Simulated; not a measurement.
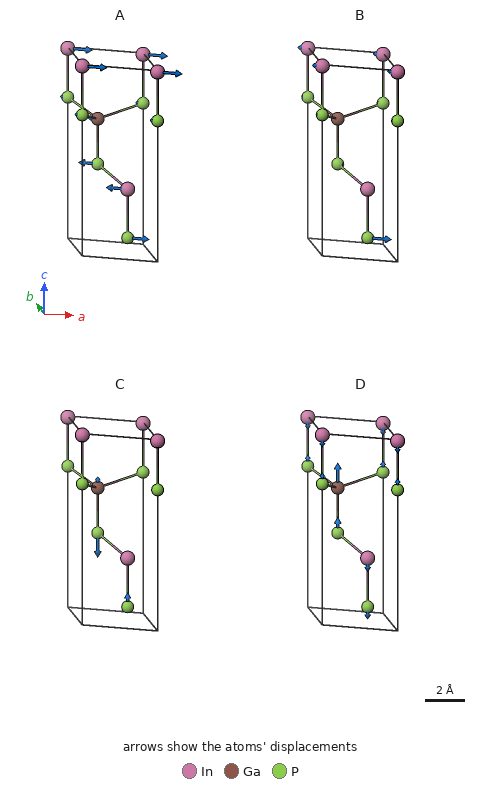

Four optical modes of crystalline In$_{2}$GaP$_{3}$ (a generated structure) at the zone centre, in no order (one member of each degenerate set). Displacements are drawn as blue arrows; their common scale and sign are arbitrary. Style: ball-and-stick. Shown: the cell of the calculation, slightly off an axis.

These are results of an electronic-structure code, DFT PBE, scalar-relativistic, plane waves, PAW, not measurements. Settings: plane-wave cutoff 420 eV; k-point mesh 12 × 12 × 4; occupations fixed; no spin polarisation.

Frequencies are those without the non-analytic (LO–TO) term.

Q: Rank the modes by frequency, softest first.

A: A (50 cm⁻¹), D (165 cm⁻¹), B (301 cm⁻¹), C (344 cm⁻¹). A, E: The In (1a) and P (1c) sublattices move against the In (1c) and P (1b) and Ga and P (1a) sublattices, along a; it mainly bends the In–P, Ga–P bonds; the kinetic energy is shared as In 80 %, P 18 %, Ga 2 %. D, A₁: The Ga and P (1b) and P (1a) sublattices move against the In (1c) and P (1c) and In (1a) sublattices, along c; the kinetic energy is shared as Ga 58 %, In 27 %, P 15 %. B, E: The In (1c) and Ga atoms hardly move; the P (1c) and P (1b) sublattices move against the In (1a) and P (1a) sublattices, along a; it stretches the In–P bonds (2.55 Å); the kinetic energy is shared as P 81 %, In 19 %. C, A₁: The In (1c) and P (1a) atoms hardly move; the P (1b) and In (1a) sublattices move against the P (1c) and Ga sublattices, along c; it stretches the shortest Ga–P bonds (2.38 Å); the kinetic energy is shared as P 84 %, Ga 15 %, In 1 %.

The PBE phonon run behind this took 18 min of wall time on 4 threads of Arm Neoverse V1, with a peak memory of 3.9 GiB. Command: `dft run input.yaml --threads 4 --pin off --max-ram 8192MiB --backend cpu --events-out ev --progress --plain --runs-dir out`. The host was shared, so the time is rough. The program was a development build.
